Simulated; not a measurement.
# Geometry relaxation of C (part 3 of 3)

C (slab, 19 atoms in the cell); DFT PBEsol, scalar-relativistic, plane waves, PAW, spin-polarised; cutoff 420 eV, 2×2×1 k-mesh, Gaussian smearing of 0.02 eV, collinear spins. It belongs to a series of runs on one base structure; here: end point A relaxed.

Geometry of the input (Å; fractional positions):
```
7.3980  0.0000  0.0000
-3.6990  6.4069  0.0000
0.0000  0.0000  12.0000
C  0.0000  0.0000  0.0833
C  0.2222  0.1111  0.0833
C  0.0000  0.3333  0.0833
C  0.2222  0.4444  0.0833
C  -0.0000  0.6667  0.0833
C  0.2222  0.7778  0.0833
C  0.3333  0.0000  0.0833
C  0.5556  0.1111  0.0833
C  0.3333  0.3333  0.0833
C  0.5556  0.4444  0.0833
C  0.3333  0.6667  0.0833
C  0.5556  0.7778  0.0833
C  0.6667  0.0000  0.0833
C  0.8889  0.1111  0.0833
C  0.6667  0.3333  0.0833
C  0.8889  0.4444  0.0833
C  0.6667  0.6667  0.0833
C  0.8889  0.7778  0.0833
C  0.7042  0.0766  0.2050
```

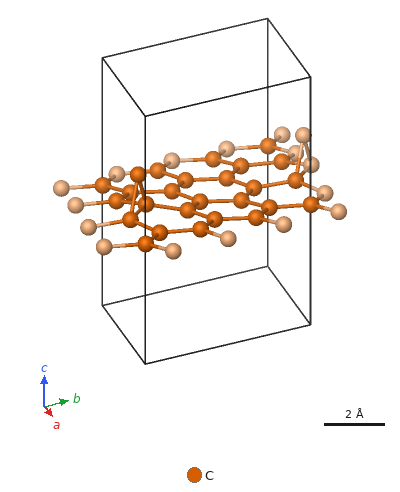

*The geometry at step 12 of the log (ball-and-stick view of the cell of the calculation, with the vacuum cut short, seen slightly off an axis; neighbours outside the cell are drawn fainter).*

**Trajectory as extended XYZ, continued**
```
19
Lattice="7.3980 0.0000 0.0000 -3.6990 6.4069 0.0000 0.0000 0.0000 12.0000" Properties=species:S:1:pos:R:3:forces:R:3 step=5 energy=-4680.08031
C    -0.0022    0.0036    1.1106    0.0556   0.0996  -0.0336
C     1.2335    0.7099    1.1033    0.0076  -0.0205   0.0091
C    -1.2448    2.1644    0.9875    0.0597  -0.0522   0.0408
C    -0.0014    2.8445    0.9640   -0.0150   0.0357   0.0128
C    -2.4661    4.3014    0.9783   -0.0059  -0.0297  -0.0074
C    -1.2271    5.0019    1.0126   -0.1056  -0.0199   0.0063
C     2.4693    0.0019    1.1189   -0.0491   0.0588  -0.0360
C     3.7164    0.7441    1.1289    0.1526  -0.0444   0.2267
C     1.2339    2.1338    1.0132   -0.0214  -0.0474  -0.0030
C     2.4694    2.8448    0.9546    0.0864   0.0019  -0.0196
C     0.0009    4.2609    0.9097    0.0056  -0.1039   0.0222
C     1.2338    4.9250    0.8359    0.0216   0.1516  -0.0228
C     4.9335   -0.0547    0.9750    0.0881  -0.0508   0.1216
C     6.1505    0.7430    1.1133   -0.0312  -0.0531  -0.0855
C     3.7110    2.1686    0.9803   -0.0713   0.1264  -0.0610
C     4.9301    2.8861    0.9398   -0.0949   0.1311  -0.0147
C     2.4660    4.2617    0.8996   -0.0002  -0.0615   0.0000
C     3.6936    5.0019    1.0039    0.0810  -0.0920  -0.0057
C     4.9169    0.3958    2.4305   -0.1637  -0.0297  -0.1499
19
Lattice="7.3980 0.0000 0.0000 -3.6990 6.4069 0.0000 0.0000 0.0000 12.0000" Properties=species:S:1:pos:R:3:forces:R:3 step=6 energy=-4680.08563
C    -0.0060    0.0074    1.1200    0.1173   0.0639  -0.0838
C     1.2351    0.7074    1.1243    0.0097   0.1273  -0.0159
C    -1.2458    2.1629    0.9985   -0.1492   0.1002   0.0459
C    -0.0016    2.8423    0.9611    0.0852  -0.0539   0.0228
C    -2.4664    4.3067    0.9831    0.0181   0.1098  -0.0382
C    -1.2245    5.0066    1.0230   -0.0065  -0.1442  -0.0180
C     2.4763    0.0037    1.1483   -0.1010   0.0362  -0.0841
C     3.7315    0.7486    1.1718   -0.0110  -0.1118   0.2139
C     1.2358    2.1322    1.0118   -0.0394  -0.0523  -0.0075
C     2.4744    2.8436    0.9314   -0.1510  -0.0082   0.0017
C     0.0031    4.2570    0.8930   -0.1182   0.0554   0.0954
C     1.2356    4.9211    0.8011   -0.0739   0.1301   0.0472
C     4.9371   -0.0653    0.9638    0.0543   0.3063   0.2980
C     6.1418    0.7441    1.1207    0.2541  -0.2272  -0.1536
C     3.7126    2.1756    0.9767    0.0695  -0.0014  -0.0220
C     4.9261    2.8948    0.9460    0.1074  -0.1198  -0.0488
C     2.4668    4.2594    0.8608    0.1589   0.0268   0.1212
C     3.6925    5.0058    0.9947    0.0117  -0.1572  -0.0092
C     4.8926    0.3849    2.4300   -0.2359  -0.0800  -0.3651
19
Lattice="7.3980 0.0000 0.0000 -3.6990 6.4069 0.0000 0.0000 0.0000 12.0000" Properties=species:S:1:pos:R:3:forces:R:3 step=7 energy=-4680.09903
C    -0.0024    0.0078    1.1098    0.0055  -0.0238  -0.0539
C     1.2356    0.7075    1.1168    0.0487   0.1641  -0.0145
C    -1.2443    2.1625    1.0005   -0.1085  -0.0139   0.0410
C    -0.0013    2.8428    0.9670    0.1206  -0.0201   0.0179
C    -2.4637    4.3060    0.9798   -0.0628   0.0187  -0.0258
C    -1.2244    5.0061    1.0219   -0.0102  -0.0552   0.0010
C     2.4751    0.0042    1.1434   -0.0629  -0.0468  -0.0522
C     3.7307    0.7481    1.1744   -0.0269  -0.0505   0.1974
C     1.2353    2.1324    1.0123   -0.0440  -0.0274  -0.0017
C     2.4733    2.8439    0.9344   -0.0305  -0.0379   0.0060
C     0.0030    4.2587    0.9028   -0.0707  -0.0068   0.0554
C     1.2344    4.9238    0.8115    0.0185   0.0068   0.0116
C     4.9371   -0.0626    0.9657    0.1489   0.2167   0.2022
C     6.1458    0.7422    1.1114    0.2133  -0.1376  -0.1663
C     3.7132    2.1734    0.9771    0.0494   0.1701  -0.0516
C     4.9294    2.8919    0.9462   -0.0684  -0.0283  -0.0438
C     2.4671    4.2596    0.8686    0.1080   0.0775   0.0782
C     3.6951    5.0046    0.9914   -0.0006  -0.1385  -0.0012
C     4.8780    0.3860    2.4250   -0.2276  -0.0670  -0.1997
19
Lattice="7.3980 0.0000 0.0000 -3.6990 6.4069 0.0000 0.0000 0.0000 12.0000" Properties=species:S:1:pos:R:3:forces:R:3 step=8 energy=-4680.14356
C     0.0067    0.0086    1.0588    0.1014  -0.1785   0.0293
C     1.2426    0.7097    1.0874   -0.0503   0.0958   0.0053
C    -1.2388    2.1511    1.0153    0.0164  -0.0216   0.0182
C     0.0086    2.8424    0.9950   -0.1786  -0.0512  -0.0079
C    -2.4621    4.3016    0.9652    0.1018  -0.0091   0.0359
C    -1.2208    5.0063    1.0239   -0.0965  -0.0165   0.0297
C     2.4756    0.0072    1.1351   -0.0169  -0.4021   0.0195
C     3.7359    0.7521    1.2147   -0.1237   0.1968   0.0174
C     1.2377    2.1353    1.0135    0.0418   0.0081   0.0264
C     2.4755    2.8493    0.9368    0.0962  -0.1710   0.0163
C     0.0113    4.2599    0.9432   -0.1057   0.0637  -0.0755
C     1.2402    4.9318    0.8471   -0.1153  -0.2126  -0.0374
C     4.9490   -0.0519    0.9721    0.1837  -0.1559  -0.0271
C     6.1633    0.7288    1.0598    0.2750   0.4005  -0.3016
C     3.7151    2.1775    0.9745   -0.1001   0.2965  -0.1032
C     4.9293    2.8827    0.9478    0.0453   0.1285  -0.0109
C     2.4720    4.2630    0.8881   -0.0382   0.0342  -0.0894
C     3.6995    4.9976    0.9693    0.2124   0.0796   0.0376
C     4.7765    0.3859    2.4125   -0.2488  -0.0852   0.4172
19
Lattice="7.3980 0.0000 0.0000 -3.6990 6.4069 0.0000 0.0000 0.0000 12.0000" Properties=species:S:1:pos:R:3:forces:R:3 step=9 energy=-4680.14207 accepted=F
C     0.0381    0.0146    0.9720   -0.6484  -0.6328  -0.0921
C     1.2536    0.7050    1.0412    0.5007   0.5878   0.0263
C    -1.2224    2.1397    1.0396   -0.2073  -0.4392  -0.2782
C     0.0136    2.8409    1.0329    0.4869  -0.1788  -0.0828
C    -2.4455    4.3003    0.9468   -0.3572  -0.2128   0.0353
C    -1.2183    5.0026    1.0313    0.1917   0.3726   0.0675
C     2.4732    0.0007    1.1273   -0.1038  -0.5805  -0.1575
C     3.7391    0.7566    1.2894   -0.8535   0.6587  -0.5864
C     1.2420    2.1346    1.0102   -0.0970   0.3229   0.0853
C     2.4815    2.8539    0.9273   -0.2673  -0.2259   0.0452
C     0.0148    4.2604    0.9981    0.2643   0.1823  -0.1173
C     1.2410    4.9429    0.8996   -0.0873  -0.4160  -0.0996
C     4.9656   -0.0369    0.9916    0.8799  -0.0441   0.7117
C     6.2025    0.7195    0.9613   -0.2028   0.6365  -0.0491
C     3.7131    2.1893    0.9666    0.6077   0.3318   0.0536
C     4.9387    2.8784    0.9531   -0.3727  -0.3054   0.0447
C     2.4790    4.2640    0.8998    0.1195   0.3880  -0.2674
C     3.7237    4.9932    0.9297   -0.1904  -0.0162   0.0412
C     4.5837    0.3791    2.4422    0.3368  -0.4290   0.6196
19
Lattice="7.3980 0.0000 0.0000 -3.6990 6.4069 0.0000 0.0000 0.0000 12.0000" Properties=species:S:1:pos:R:3:forces:R:3 step=10 energy=-4680.19248
C     0.0217    0.0099    1.0149   -0.1967  -0.1928   0.0196
C     1.2490    0.7094    1.0598    0.0363   0.1536   0.0234
C    -1.2316    2.1441    1.0187   -0.0339   0.0983  -0.0319
C     0.0125    2.8411    1.0054   -0.0937   0.0709  -0.0461
C    -2.4560    4.2996    0.9551    0.0080  -0.1305   0.0478
C    -1.2211    5.0045    1.0233    0.0636  -0.0728   0.0108
C     2.4710    0.0009    1.1223    0.1907  -0.1320   0.0653
C     3.7309    0.7565    1.2447   -0.0839   0.1046  -0.0932
C     1.2407    2.1368    1.0105    0.0337   0.0499   0.0100
C     2.4773    2.8523    0.9341    0.0190  -0.0825   0.0245
C     0.0134    4.2622    0.9653   -0.0539  -0.0174  -0.0821
C     1.2410    4.9372    0.8772   -0.0170  -0.1813  -0.0569
C     4.9607   -0.0422    0.9974    0.2265  -0.0470   0.3141
C     6.1847    0.7284    1.0144    0.0999   0.1515  -0.2235
C     3.7141    2.1858    0.9725    0.0551   0.0157   0.0280
C     4.9321    2.8789    0.9476    0.0805   0.0395   0.0222
C     2.4752    4.2652    0.8942    0.0010   0.1576  -0.1268
C     3.7109    4.9950    0.9520   -0.0496   0.0665   0.0039
C     4.6905    0.3731    2.4505   -0.2857  -0.0518   0.0910
19
Lattice="7.3980 0.0000 0.0000 -3.6990 6.4069 0.0000 0.0000 0.0000 12.0000" Properties=species:S:1:pos:R:3:forces:R:3 step=11 energy=-4680.22427
C     0.0262    0.0106    0.9843    0.0462  -0.0998  -0.0365
C     1.2559    0.7132    1.0441    0.0811  -0.0782   0.0097
C    -1.2273    2.1428    1.0194    0.1729  -0.0596  -0.1387
C     0.0148    2.8446    1.0059    0.0248  -0.1224  -0.0570
C    -2.4495    4.2939    0.9520   -0.1864   0.1292   0.0376
C    -1.2144    5.0001    1.0242   -0.1177   0.0507  -0.0011
C     2.4766   -0.0030    1.1174   -0.1378   0.0016  -0.0083
C     3.7309    0.7592    1.2721   -0.2241   0.0990  -0.2756
C     1.2444    2.1412    1.0062   -0.0698   0.0003   0.0026
C     2.4793    2.8545    0.9285    0.1645  -0.0151   0.0268
C     0.0161    4.2624    0.9737    0.0842   0.0441  -0.0367
C     1.2436    4.9398    0.8953   -0.0200   0.0284  -0.0630
C     4.9738   -0.0357    1.0257    0.1877  -0.0735   0.5475
C     6.1997    0.7280    0.9779   -0.0884   0.2175   0.0035
C     3.7177    2.1894    0.9736   -0.0450  -0.0161   0.1082
C     4.9381    2.8747    0.9510   -0.0362   0.0072   0.0396
C     2.4774    4.2694    0.8896    0.0270  -0.0053  -0.1025
C     3.7137    4.9934    0.9393    0.2085  -0.0040  -0.0112
C     4.6000    0.3603    2.4796   -0.0714  -0.1041  -0.0449
19
Lattice="7.3980 0.0000 0.0000 -3.6990 6.4069 0.0000 0.0000 0.0000 12.0000" Properties=species:S:1:pos:R:3:forces:R:3 step=12 energy=-4680.29300
C     0.0360    0.0107    0.9569   -0.3247   0.1034  -0.1095
C     1.2656    0.7142    1.0053    0.2544   0.0011  -0.0241
C    -1.2133    2.1416    1.0104   -0.0359   0.0282  -0.1936
C     0.0247    2.8452    0.9759    0.3274  -0.1327  -0.0254
C    -2.4466    4.2904    0.9524   -0.2251   0.1429   0.0066
C    -1.2133    4.9964    1.0148    0.1302  -0.0380  -0.0356
C     2.4764   -0.0082    1.0874   -0.3396   0.1889  -0.2140
C     3.7162    0.7591    1.2758   -0.0636   0.0158   0.3395
C     1.2542    2.1421    0.9744   -0.1874   0.1243   0.0414
C     2.4911    2.8573    0.9113    0.0161  -0.1004  -0.0289
C     0.0232    4.2661    0.9668   -0.0019   0.0609   0.0977
C     1.2516    4.9485    0.9328    0.2410  -0.0740  -0.2914
C     4.9933   -0.0296    1.1274    0.0171  -0.0625   0.7446
C     6.2164    0.7329    0.9735    0.0418  -0.0696   0.1598
C     3.7227    2.1911    0.9846   -0.1090  -0.0559  -0.0378
C     4.9452    2.8713    0.9693    0.1916  -0.0857  -0.0478
C     2.4864    4.2757    0.8745   -0.2253   0.0520   0.1246
C     3.7239    4.9932    0.9276    0.2531  -0.0880   0.0193
C     4.4636    0.3407    2.5389    0.0397  -0.0108  -0.5254
19
Lattice="7.3980 0.0000 0.0000 -3.6990 6.4069 0.0000 0.0000 0.0000 12.0000" Properties=species:S:1:pos:R:3:forces:R:3 step=13 energy=-4680.31985
C     0.0417    0.0136    0.9169    0.0972  -0.0890  -0.1183
C     1.2779    0.7195    0.9454   -0.2745  -0.0919  -0.0796
C    -1.1931    2.1377    0.9932    0.0004   0.2271  -0.2326
C     0.0468    2.8445    0.9361   -0.2336   0.2210  -0.0084
C    -2.4445    4.2871    0.9449    0.0319   0.0143  -0.0527
C    -1.2100    4.9940    0.9948    0.3322  -0.0648   0.0313
C     2.4721   -0.0089    1.0413    0.1662   0.2910  -0.3145
C     3.6955    0.7609    1.2984   -0.2775  -0.2277  -0.0280
C     1.2657    2.1457    0.9323    0.1493  -0.0394  -0.0149
C     2.5034    2.8599    0.8893   -0.1535   0.1789   0.0162
C     0.0389    4.2711    0.9611   -0.0697  -0.0105   0.1911
C     1.2677    4.9567    0.9837    0.0694   0.1631  -0.2624
C     5.0219   -0.0256    1.2794   -0.4090   0.1069   0.2958
C     6.2386    0.7347    0.9778   -0.5720  -0.1679   0.6362
C     3.7277    2.1911    0.9991    0.1088  -0.4261  -0.0100
C     4.9568    2.8647    0.9863    0.3079  -0.0962  -0.0376
C     2.4937    4.2830    0.8641    0.1321  -0.1391   0.2540
C     3.7357    4.9919    0.9126   -0.0663   0.0753  -0.0072
C     4.2808    0.3171    2.6032    0.6605   0.0748  -0.2585
19
Lattice="7.3980 0.0000 0.0000 -3.6990 6.4069 0.0000 0.0000 0.0000 12.0000" Properties=species:S:1:pos:R:3:forces:R:3 step=14 energy=-4679.84322 accepted=F
C    -0.0101    0.0114    1.0306    1.3518   1.0785  -0.2172
C     1.2717    0.7317    0.9616   -1.0905  -0.7977  -0.0758
C    -1.1934    2.1694    0.9473    0.0858  -1.3345   0.9968
C     0.0564    2.8550    0.8194   -0.6038  -0.4510   0.1759
C    -2.4563    4.2850    0.9758    0.3444   0.8404  -0.2246
C    -1.1959    4.9894    0.9668   -0.2248   0.0603   0.1105
C     2.4900    0.0050    1.0198   -0.9210  -0.6247  -0.2951
C     3.6793    0.7491    1.2226    1.0825   0.0211   1.1359
C     1.2723    2.1485    0.8749    0.1274  -0.2837  -0.0126
C     2.5144    2.8511    0.8593    0.3126   0.2662  -0.1664
C     0.0483    4.2681    0.8491   -0.2021   0.7997   0.4804
C     1.2854    4.9436    0.9322   -0.9284   0.7635   0.1647
C     5.0200   -0.0572    1.4285   -0.6067  -0.9498  -2.1791
C     6.1913    0.7495    1.1674    1.9121   0.6280  -1.2026
C     3.7422    2.1623    1.0272   -0.4313   0.8354  -0.6108
C     4.9717    2.8732    1.0102   -0.6107   0.0153  -0.3460
C     2.4911    4.2865    0.8101    0.8293  -0.9175   0.7409
C     3.7099    5.0021    0.9596    0.7597  -0.4487   0.0703
C     4.3291    0.3151    2.5975   -1.1865   0.4992   1.4547
19
Lattice="7.3980 0.0000 0.0000 -3.6990 6.4069 0.0000 0.0000 0.0000 12.0000" Properties=species:S:1:pos:R:3:forces:R:3 step=15 energy=-4680.37601
C     0.0270    0.0087    0.9203   -0.0472   0.0387   0.0002
C     1.2589    0.7158    0.9049    0.2159   0.1418   0.0264
C    -1.1954    2.1394    0.9756   -0.0362  -0.0520   0.1038
C     0.0393    2.8517    0.9151    0.1200  -0.1200   0.0359
C    -2.4383    4.2872    0.9304   -0.0514   0.0008   0.0321
C    -1.2004    4.9994    0.9742   -0.0826  -0.0428  -0.0592
C     2.4713    0.0012    1.0000   -0.1769  -0.1374   0.0973
C     3.6776    0.7526    1.3144    0.1485   0.0126  -0.0504
C     1.2595    2.1457    0.9112   -0.0812  -0.0544   0.0057
C     2.4998    2.8564    0.9027    0.0956  -0.0984   0.0084
C     0.0432    4.2759    0.9568   -0.0950   0.1244   0.0189
C     1.2725    4.9607    0.9790   -0.0897  -0.1297   0.1757
C     5.0083   -0.0277    1.3122    0.0745   0.0089  -0.1162
C     6.2204    0.7318    1.0279    0.2135   0.0410  -0.1919
C     3.7287    2.1756    1.0065   -0.0108   0.1163   0.0216
C     4.9611    2.8600    0.9763   -0.1518   0.0462  -0.0106
C     2.4980    4.2751    0.9075    0.0170   0.1181  -0.1265
C     3.7360    4.9886    0.9303    0.0842  -0.0738  -0.0050
C     4.3496    0.3407    2.6147   -0.1464   0.0597   0.0339
19
Lattice="7.3980 0.0000 0.0000 -3.6990 6.4069 0.0000 0.0000 0.0000 12.0000" Properties=species:S:1:pos:R:3:forces:R:3 step=16 energy=-4680.38571
C     0.0331    0.0107    0.9123    0.0171   0.0034   0.0074
C     1.2676    0.7188    0.9121   -0.0706  -0.0292  -0.0092
C    -1.1954    2.1383    0.9860    0.0079   0.0032  -0.0304
C     0.0416    2.8487    0.9395   -0.0509   0.0187  -0.0254
C    -2.4429    4.2846    0.9357    0.0190  -0.0066  -0.0194
C    -1.2069    4.9942    0.9813    0.0151   0.0517   0.0206
C     2.4692   -0.0047    1.0040    0.0303  -0.0165  -0.0308
C     3.6853    0.7497    1.2911   -0.0851  -0.0206   0.0406
C     1.2616    2.1467    0.9236    0.0400  -0.0209   0.0086
C     2.5019    2.8574    0.9010   -0.0197  -0.0218   0.0000
C     0.0373    4.2743    0.9796    0.0607  -0.0227  -0.0106
C     1.2690    4.9558    0.9975   -0.0158   0.0355  -0.0311
C     5.0117   -0.0247    1.2949    0.0310   0.0092   0.0480
C     6.2272    0.7310    1.0075   -0.0285   0.0150   0.0188
C     3.7284    2.1763    0.9943   -0.0078  -0.0049   0.0057
C     4.9575    2.8589    0.9770    0.0511  -0.0027   0.0157
C     2.4970    4.2784    0.8995   -0.0086  -0.0193   0.0461
C     3.7367    4.9895    0.9227   -0.0367   0.0036  -0.0191
C     4.3372    0.3549    2.6002    0.0514   0.0251  -0.0355
19
Lattice="7.3980 0.0000 0.0000 -3.6990 6.4069 0.0000 0.0000 0.0000 12.0000" Properties=species:S:1:pos:R:3:forces:R:3 step=17 energy=-4680.38680
C     0.0313    0.0096    0.9087    0.0117   0.0054  -0.0066
C     1.2653    0.7163    0.9082   -0.0200   0.0156   0.0037
C    -1.1954    2.1389    0.9793    0.0018   0.0057   0.0019
C     0.0412    2.8493    0.9287    0.0049  -0.0105   0.0215
C    -2.4427    4.2844    0.9307    0.0017   0.0043   0.0110
C    -1.2061    4.9950    0.9798   -0.0032  -0.0194  -0.0142
C     2.4684   -0.0051    1.0061    0.0227   0.0061   0.0088
C     3.6807    0.7501    1.3052    0.0301  -0.0254  -0.0158
C     1.2609    2.1445    0.9200   -0.0127   0.0160  -0.0075
C     2.5004    2.8555    0.9032   -0.0064   0.0221   0.0002
C     0.0391    4.2751    0.9747   -0.0251  -0.0009   0.0024
C     1.2691    4.9578    0.9971   -0.0024   0.0081   0.0269
C     5.0140   -0.0239    1.3035   -0.0149   0.0224  -0.0265
C     6.2263    0.7321    1.0067    0.0030  -0.0193  -0.0094
C     3.7274    2.1759    1.0016    0.0039  -0.0214   0.0139
C     4.9578    2.8586    0.9774   -0.0017   0.0047  -0.0053
C     2.4957    4.2770    0.9020    0.0215  -0.0050  -0.0060
C     3.7353    4.9884    0.9196   -0.0014  -0.0186   0.0076
C     4.3486    0.3593    2.6076   -0.0134   0.0104  -0.0067
19
Lattice="7.3980 0.0000 0.0000 -3.6990 6.4069 0.0000 0.0000 0.0000 12.0000" Properties=species:S:1:pos:R:3:forces:R:3 step=18 energy=-4680.38711
C     0.0320    0.0094    0.9083   -0.0039   0.0062   0.0024
C     1.2653    0.7168    0.9080    0.0064  -0.0057  -0.0004
C    -1.1952    2.1386    0.9801    0.0081  -0.0074  -0.0032
C     0.0411    2.8492    0.9340   -0.0029  -0.0009  -0.0072
C    -2.4426    4.2839    0.9325    0.0021  -0.0018  -0.0003
C    -1.2063    4.9944    0.9788   -0.0057   0.0095   0.0027
C     2.4687   -0.0053    1.0028   -0.0081  -0.0011  -0.0047
C     3.6818    0.7489    1.2984   -0.0107  -0.0109   0.0058
C     1.2608    2.1452    0.9221    0.0080  -0.0017   0.0009
C     2.5005    2.8560    0.9050   -0.0011  -0.0124   0.0013
C     0.0385    4.2749    0.9781    0.0120  -0.0026  -0.0008
C     1.2691    4.9575    1.0007   -0.0043  -0.0006  -0.0015
C     5.0134   -0.0228    1.2992    0.0065   0.0066   0.0094
C     6.2267    0.7314    1.0044    0.0046   0.0033  -0.0043
C     3.7276    2.1754    0.9999   -0.0005   0.0033  -0.0006
C     4.9580    2.8580    0.9773   -0.0065   0.0046   0.0052
C     2.4963    4.2770    0.9051   -0.0046   0.0111   0.0041
C     3.7358    4.9879    0.9217   -0.0069  -0.0008  -0.0033
C     4.3457    0.3623    2.6035    0.0074   0.0012  -0.0054
```

**Results in brief**

- outcome: converged
- electrons treated: 76
- free energy: −4680.3871 eV
- Fermi energy: −1.584 eV
- net moment of the cell: −0.50 μB
- integrated absolute moment: 0.55 μB
- final volume: 568.78 Å³
- largest force (length of the vector) at the end: 0.016 eV/Å
- hardware: 2 threads of Intel Xeon (Granite Rapids), 16 GiB of memory available, shared host
- wall time: 2 min (CPU time 3.9 min)
- peak memory: 0.95 GiB

**Notes**

The electronic state found may not be the lowest one. Notes on the run: a screening estimate came out negative during mixing; starting moments were lost or changed. The k-point mesh may be coarse for a cell of this size, so the results may not be converged.
